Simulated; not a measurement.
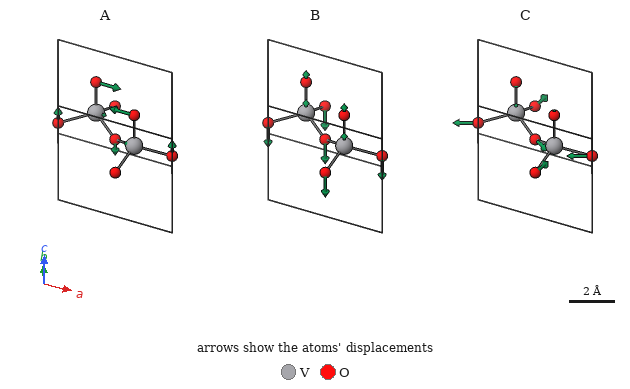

Modes of a crystal of V$_{2}$O$_{5}$ (a generated structure), space group P6mm (No. 183), at the zone centre (one member of each degenerate set). Displacements are drawn as green arrows; their common scale and sign are arbitrary. A ball-and-stick model of the cell of the calculation, seen from a free direction.

The calculation used DFT PBE, scalar-relativistic, plane waves, PAW.

Frequencies are those without the non-analytic (LO–TO) term.

Question: Give the symmetry species and the selection rules of each.

Answer: A is E₂, Raman-active by symmetry (105 cm⁻¹). B is A₁, infrared- and Raman-active by symmetry (455 cm⁻¹). C is B₁, silent by symmetry (neither infrared- nor Raman-active) (902 cm⁻¹).

Cost: the PBE phonon run behind this needed 31 min on one thread of Arm Neoverse V1, with a peak memory of 2 GiB. The host was shared, and the program was a development build.
